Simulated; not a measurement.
**Run report: LaF₃, geometry relaxation (part 2 of 2)**

LaF₃ (P6₃/mmc, 8 atoms in the cell); DFT PBEsol, scalar-relativistic, plane waves, PAW, no spin polarisation; cutoff 420 eV, 6×6×4 k-mesh, Gaussian smearing of 0.05 eV. It belongs to a series of runs on one base structure; here: volume × 0.96.

Geometry of the input (Å; fractional positions):
```
4.0728  0.0000  0.0000
-2.0364  3.5271  0.0000
0.0000  0.0000  7.1902
La 0.3333  0.6667  0.2500
La 0.6667  0.3333  0.7500
F  0.0000  0.0000  0.2500
F  0.0000  0.0000  0.7500
F  0.3333  0.6667  0.9196
F  0.6667  0.3333  0.4196
F  0.6667  0.3333  0.0804
F  0.3333  0.6667  0.5804
```

```
basis re-selected at this cell: Δ(F+E_penalty+E_count) = +3.865e-5 eV, ΔP = -0.000 GPa vs the last step (what re-selecting the basis moved, of the pressure what is left beyond the Pulay correction that the steps carried, after the strain that the cell walked since its last selection, with what the two solves' SCF thresholds leave and, on support functions, any second-order correction that the steps lacked; it is no measure of the basis error at this ecutwfc). This SCF's stress stands 7.97e-3 GPa from its target on what of the cell is left free (relax.cell.stress_tol is 1.00e-1 GPa) and its largest allowed force component is 8.97e-5 eV/Å (relax.f_tol is 1.00e-2 eV/Å): within both
SCF converged after 5 iterations
Free energy (F): -17141.540501 eV
Harris-Foulkes:  -17141.540501 eV  (|F-HF|=1.46e-10)
Internal energy: -17141.540501 eV  (E = F + TS)
E sigma→0 (E₀):  -17141.540501 eV
Fermi energy:    10.110666 eV
--- Per-component energies (eV) ---
  E_band       = -123.565899
  E_kinetic    = 1627.494418
  E_local      = -3640.727892  (includes V_loc(G=0)·N_el)
  E_nonlocal   = 638.121383
  E_hartree    = 1343.456564
  E_xc         = -752.267076
  E_vxc        = -907.985632  (∫ρ·V_xc dr)
  E_paw        = -11820.897112  (= ΣΔE_a)
  E_vpaw       = -527.393543  (= ΣTr[D̂ρ^β])
  E_aug_tail   = 0.012228  (compensation charges beyond the density's cutoff)
  E_ewald      = -4537.326689
  E_core_change = 0.593675  (= ΣΔE_core)
  E_smearing   = -0.000000  (= −TS)
  E_closure    = -0.000000  (closes the sum)
  Σ components = -17141.540501   (vs F -17141.540501, Δ=0.00e0)
--- Forces (eV/Å), atoms counted from 1 ---
  atom   1  La     0.00000000     0.00000000     0.00000000
  atom   2  La    -0.00000000     0.00000000     0.00000000
  atom   3  F     -0.00000000     0.00000000     0.00000000
  atom   4  F      0.00000000    -0.00000000     0.00000000
  atom   5  F     -0.00000000     0.00000000     0.00008970
  atom   6  F      0.00000000    -0.00000000     0.00008970
  atom   7  F     -0.00000000    -0.00000000    -0.00008970
  atom   8  F     -0.00000000     0.00000000    -0.00008970
  max |Σ_I F_I| component: 9.25e-18 eV/Å
--- Stress (GPa, compression-positive) ---
        5.486980       0.000000       0.000000
        0.000000       5.486980       0.000000
        0.000000       0.000000       5.475025
  P = ⅓ Tr σ = 5.4830 GPa (54.830 kbar)
--- Band table (eV; the first three rows and the last of 21) ---
  k-point 0: bands = ["-21.7677", "-21.6310", "-13.7486", "-13.6783", "-13.5385", "-13.1865", "-12.7899", "-12.5711", "-5.2802", "-5.2802", "-5.2740", "-5.1770", "-5.1770", "-4.5224", "3.1886", "3.1886", "3.4184", "3.4184", "3.5318", "4.5222", "4.6385", "4.6385", "4.7640", "5.2162", "5.9727", "5.9727", "6.0436", "6.0436", "6.1885", "6.4734", "6.4734", "7.0031", "13.3084", "13.3084", "13.3462", "13.3462", "13.3482", "13.3482", "13.4142", "13.4142"]
  k-point 1: bands = ["-21.7482", "-21.6516", "-13.7531", "-13.6946", "-13.4772", "-13.2427", "-12.7503", "-12.5893", "-5.2653", "-5.2653", "-5.1923", "-5.1923", "-5.1919", "-4.6618", "3.2023", "3.2023", "3.3536", "3.3536", "3.8443", "4.7044", "4.8242", "4.8242", "4.9052", "5.1658", "5.6653", "5.6653", "5.8452", "6.2357", "6.2357", "6.4490", "6.4490", "6.6416", "13.3038", "13.3038", "13.3337", "13.3337", "13.3708", "13.3708", "13.4140", "13.4140"]
  k-point 2: bands = ["-21.7004", "-21.7004", "-13.7317", "-13.7317", "-13.3594", "-13.3594", "-12.6597", "-12.6597", "-5.2290", "-5.2290", "-5.2290", "-5.2290", "-4.9550", "-4.9550", "3.2556", "3.2556", "3.2556", "3.2556", "4.5364", "4.5364", "5.1019", "5.1019", "5.2340", "5.2340", "5.2340", "5.2340", "5.8578", "5.8578", "6.3730", "6.3730", "6.3730", "6.3730", "13.3126", "13.3126", "13.3126", "13.3126", "13.4011", "13.4011", "13.4011", "13.4011"]
  k-point 20: bands = ["-21.4957", "-21.4957", "-14.2059", "-14.2059", "-13.4589", "-13.4589", "-12.8412", "-12.8412", "-5.6219", "-5.6219", "-4.8637", "-4.8637", "-4.6059", "-4.6059", "3.6309", "3.6309", "3.6844", "3.6844", "4.9764", "4.9764", "5.1407", "5.1407", "5.3971", "5.3971", "5.4944", "5.4944", "5.7722", "5.7722", "6.1007", "6.1007", "6.4179", "6.4179", "13.2227", "13.2227", "13.3090", "13.3090", "13.3528", "13.3528", "13.4204", "13.4204"]
--- Relaxed structure (3 steps of the walk, 3 accepted, 1 SCFs on fresh bases) ---
  F+E_penalty+E_count = -17141.54050062 eV   max|allowed force component| = 8.970e-5 eV/Å   (the final SCF, on the basis selected at the relaxed cell)
  cell:  # Å, volume = 103.2884 Å³
    - [4.0726987331818405, 7.886582493777774e-11, 0.0]
    - [-2.0363493666592207, 3.527060564856743, 0.0]
    - [0.0, 0.0, 7.190453199126717]
  atoms:
    - { symbol: La, position: [0.3333333333333333, 0.6666666666666665, 0.24999999999999994] }
    - { symbol: La, position: [0.6666666666666667, 0.33333333333333326, 0.7499999999999998] }
    - { symbol: F, position: [-3.1583448897511435e-34, -3.947368657493142e-34, 0.24999999999999994] }
    - { symbol: F, position: [3.2799664230977642e-34, 3.9246172531240604e-34, 0.7499999999999998] }
    - { symbol: F, position: [0.3333333333333333, 0.6666666666666665, 0.9191895945880167] }
    - { symbol: F, position: [0.6666666666666667, 0.33333333333333326, 0.4191895945880171] }
    - { symbol: F, position: [0.6666666666666667, 0.33333333333333326, 0.08081040541198288] }
    - { symbol: F, position: [0.3333333333333333, 0.6666666666666665, 0.5808104054119828] }
```

Trajectory as extended XYZ (Å, eV, eV/Å), 4 frames, from step=1 to step=4:
```
8
Lattice="4.0728 0.0000 0.0000 -2.0364 3.5271 0.0000 0.0000 0.0000 7.1902" Properties=species:S:1:pos:R:3:forces:R:3 step=1 energy=-17141.54029 pressure_GPa=5.52
La    0.0000    2.3514    1.7975    0.0000   0.0000   0.0000
La    2.0364    1.1757    5.3926    0.0000   0.0000   0.0000
F     0.0000    0.0000    1.7975    0.0000   0.0000   0.0000
F     0.0000    0.0000    5.3926    0.0000   0.0000   0.0000
F     0.0000    2.3514    6.6123    0.0000   0.0000  -0.0396
F     2.0364    1.1757    3.0172    0.0000   0.0000  -0.0396
F     2.0364    1.1757    0.5779    0.0000   0.0000   0.0396
F     0.0000    2.3514    4.1729    0.0000   0.0000   0.0396
8
Lattice="4.0743 0.0000 0.0000 -2.0372 3.5285 0.0000 0.0000 0.0000 7.1846" Properties=species:S:1:pos:R:3:forces:R:3 step=2 energy=-17141.54035 pressure_GPa=5.46
La    0.0000    2.3523    1.7962    0.0000   0.0000   0.0000
La    2.0372    1.1762    5.3885    0.0000   0.0000   0.0000
F     0.0000    0.0000    1.7962    0.0000   0.0000   0.0000
F     0.0000    0.0000    5.3885    0.0000   0.0000   0.0000
F     0.0000    2.3523    6.6018    0.0000   0.0000   0.0279
F     2.0372    1.1762    3.0095    0.0000   0.0000   0.0279
F     2.0372    1.1762    0.5828    0.0000   0.0000  -0.0279
F     0.0000    2.3523    4.1751    0.0000   0.0000  -0.0279
8
Lattice="4.0727 0.0000 0.0000 -2.0363 3.5271 0.0000 0.0000 0.0000 7.1905" Properties=species:S:1:pos:R:3:forces:R:3 step=3 energy=-17141.54054 pressure_GPa=5.48
La    0.0000    2.3514    1.7976    0.0000   0.0000   0.0000
La    2.0363    1.1757    5.3928    0.0000   0.0000   0.0000
F     0.0000    0.0000    1.7976    0.0000   0.0000   0.0000
F     0.0000    0.0000    5.3928    0.0000   0.0000   0.0000
F     0.0000    2.3514    6.6094    0.0000   0.0000   0.0001
F     2.0363    1.1757    3.0142    0.0000   0.0000   0.0001
F     2.0363    1.1757    0.5811    0.0000   0.0000  -0.0001
F     0.0000    2.3514    4.1763    0.0000   0.0000  -0.0001
8
Lattice="4.0727 0.0000 0.0000 -2.0363 3.5271 0.0000 0.0000 0.0000 7.1905" Properties=species:S:1:pos:R:3:forces:R:3 step=4 energy=-17141.54050 pressure_GPa=5.48
La    0.0000    2.3514    1.7976    0.0000   0.0000   0.0000
La    2.0363    1.1757    5.3928    0.0000   0.0000   0.0000
F     0.0000    0.0000    1.7976    0.0000   0.0000   0.0000
F     0.0000    0.0000    5.3928    0.0000   0.0000   0.0000
F     0.0000    2.3514    6.6094    0.0000   0.0000   0.0001
F     2.0363    1.1757    3.0142    0.0000   0.0000   0.0001
F     2.0363    1.1757    0.5811    0.0000   0.0000  -0.0001
F     0.0000    2.3514    4.1763    0.0000   0.0000  -0.0001
```

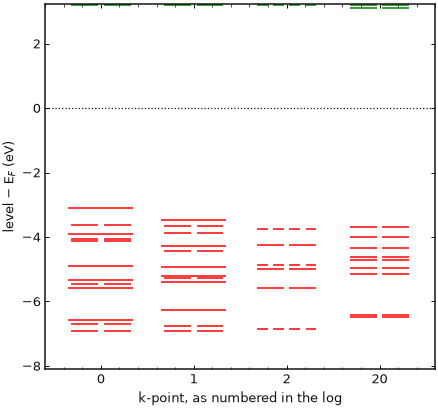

Fig. 1: Kohn–Sham levels near the Fermi level (dotted) at the few k-points that the log prints; levels within 0.02 eV of each other stand side by side. Among these points the highest filled and lowest empty levels are 6.22 eV apart, which is the gap on the mesh.

Cost: the PBEsol fixed-volume relaxation behind this (8 atoms in its input) took 3.1 s of wall time on 8 threads of Arm Neoverse V2, with a peak memory of 0.58 GiB. Launch command: `dft run input.yaml --threads 8 --pin off --max-ram 12288MiB --backend cpu --events-out ev --progress --plain --runs-dir out`. The host was shared, and the program was a development build.
